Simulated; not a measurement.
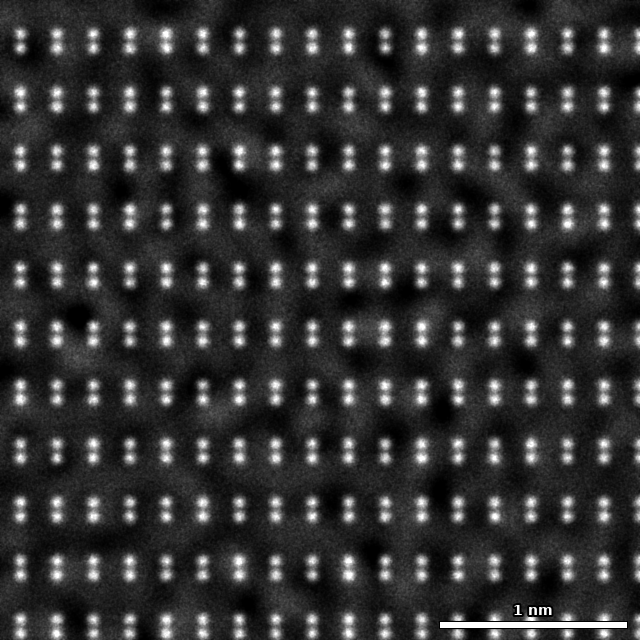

Dark-field STEM-like image of Ir (P6_3/mmc, No. 194). The image is simulated as a sum over atoms of Z^1.7, blurred by a 0.50 Å probe (no channelling). Shot noise and the speckle of an amorphous layer were added. Model: coordinates from a relaxation with DFT r2SCAN, scalar-relativistic, plane waves, PAW; the starting structure was generated, so it need not be a known form of this composition.

```cif
data_structure
_symmetry_space_group_name_H-M 'P6_3/mmc'
_symmetry_Int_Tables_number 194
_cell_length_a 3.9360
_cell_length_b 3.9360
_cell_length_c 6.3191
_cell_angle_alpha 90.000
_cell_angle_beta 90.000
_cell_angle_gamma 120.000
_cell_volume 84.78
loop_
_atom_site_label
_atom_site_type_symbol
_atom_site_symmetry_multiplicity
_atom_site_Wyckoff_symbol
_atom_site_fract_x
_atom_site_fract_y
_atom_site_fract_z
_atom_site_occupancy
Ir1 Ir 4 f 0.33333 0.66667 0.43956 1
```

Question: Which beam direction gives this image, [201], [210], [102] or [100]? (Directions equivalent by symmetry count as one.)

Answer: [210]. The projected cells are 2.46 × 3.62 Å, 110° for [201]; 1.97 × 3.16 Å, 90° for [210]; 1.88 × 3.41 Å, 90° for [102]; 3.41 × 6.32 Å, 90° for [100], and the image repeats as the [210] one does.

The r2SCAN cell relaxation behind this (4 atoms in its input) took 90 s on one thread (processor not recorded). The program was a development build.
